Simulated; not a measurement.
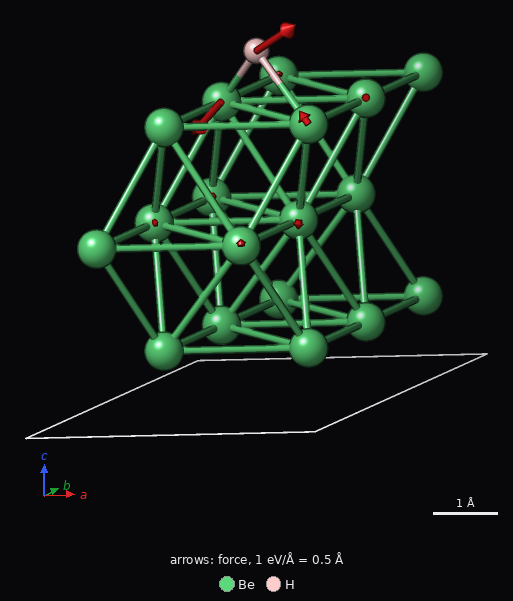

Starting geometry of a slab of composition Be18H with the computed forces as red arrows. A ball-and-stick model of the cell of the calculation, outlined in the plane, without the vacuum (origin shifted), seen slightly off an axis.

It is H on Be(0001), set down by a guess. The run was meant to prepare an end point of a later path (adatom hop) calculation, from a guessed geometry; whether the relaxed structure still is that end point isn't judged here. 6 atoms are held fixed.

Level of theory: DFT PBEsol, scalar-relativistic, plane waves, PAW. Settings: plane-wave cutoff 420 eV; k-point mesh 6 × 4 × 1; occupations gaussian; smearing width 0.1 eV; no spin polarisation; atoms relaxed in a fixed cell; force threshold 0.03 eV/Å; at most 60 steps.

What follows when this structure is relaxed?

It isn't relaxed: the largest force vector, on the H atom, is 2.24 eV/Å. The final displacements have little in common with the starting forces (cosine between the two patterns 0.24). Over 5 accepted moves (6 points after the start) the energy falls by 0.524 eV per cell of the calculation. Largest force component left free by the constraints: 1.6 eV/Å at the start, 0.026 eV/Å at the end. 1 step only repeated the SCF at the same geometry. The largest move is that of the H atom, 0.69 Å within the plane. Largest moves by element: H 0.69 Å, Be 0.12 Å. The cell stays as it was. Among the contacts that change: Be–H 2.192 → 1.570 Å, Be–H 1.301 → 1.572 Å, Be–H 1.694 → 1.573 Å, Be–Be 2.229 → 2.328 Å.

Limits of the set-up: the periodic images lie only 4.6 Å apart, so the values are limited by the cell's size.

Run time: the PBEsol relaxation behind this (19 atoms in its input) took 77 s on one thread (processor not recorded). Launch command: `dft run input.yaml --threads 1 --pin off --max-ram 3072MiB --backend cpu --events-out ev --progress --plain --runs-dir out`. The program was a development build.
